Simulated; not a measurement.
Y

Input

```
crystal:
  lattice:
    - [-2.5269387087, 2.0678707628, 1.8477774065]
    - [2.0678707628, -2.5269387087, 1.8477774065]
    - [4.5144890309, 4.5144890309, -2.6885611903]
  atoms:
    - { symbol: "Y", position: [0.9582627873, 0.0417372127, 1.0], spin: 1.0 }
    - { symbol: "Y", position: [0.7917372127, 0.2082627873, 0.5], spin: 1.0 }
hamiltonian:
  xc: pbe
  pseudopotentials:
    kind: paw
    paw:
      "Y": "pseudopotentials/Y.paw"
basis:
  ecutwfc: 420
  fft_grid_basis: typed
kpoints:
  mp_grid: { grid: [19, 19, 9], shift: [0, 0, 0] }
magnetization:
  spin_polarized: true
scf:
  occupations: { method: fermi_dirac, width: 0.05 }
output:
  stress: true
  write_density: true
  write_potential: true
  elf: true
  volumetric_format: npy
```

Below, planes, directions and counts refer to the conventional cell (a = 3.75 Å, b = 3.75 Å, c = 5.82 Å, α = 90.00°, β = 90.00°, γ = 119.99°).

Space group P6₃/mmc (the run itself found C2/c); set up as Y, beta-Sn type; a generated structure, not necessarily the stable one; changed on purpose from its base cell (volume × 1.08); computed pressure about −3 GPa in this cell; the program warned that a starting moment wasn't kept; spin-polarised, but the moments vanished.

Method: DFT, PBE, plane waves (420 eV) with PAW, scalar-relativistic.

### Predict the valence pseudo-density and electron localisation function between the atoms.

Y–Y (3.75 Å): the density is about 0.09 e/Å³ at the midpoint; the ELF is about 0.30 at the midpoint: no localised pair shows between them.
The ELF has a maximum of about 0.75 in the space between the atoms, on no atom or two-centre bond.

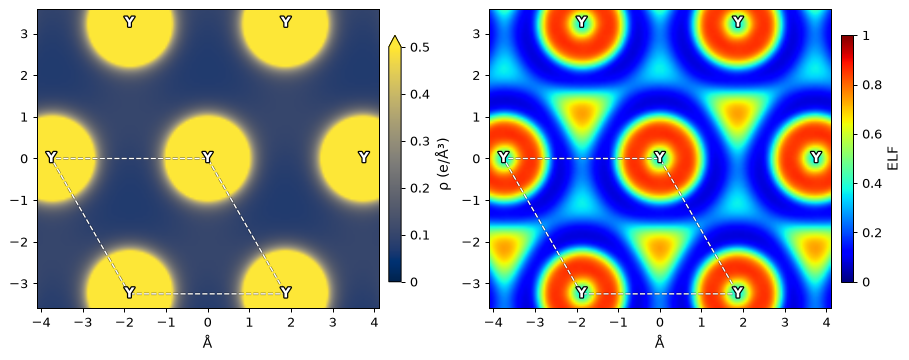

Computed valence pseudo-density and electron localisation function on the (001) plane of the conventional cell, in this order. 

The density is the valence pseudo-density of a PAW calculation; it isn't the true density close to the nuclei.

Timing: a run of the PBE equation of state behind this (2 atoms in its input) took 33 s of wall time on 2 threads of Arm Neoverse V1, with a peak memory of 0.67 GiB. The command was `dft run input.yaml --threads 2 --pin off --max-ram 6144MiB --backend cpu --events-out ev --progress --plain --runs-dir out`. The host was shared, so the time is rough. The program was a development build.
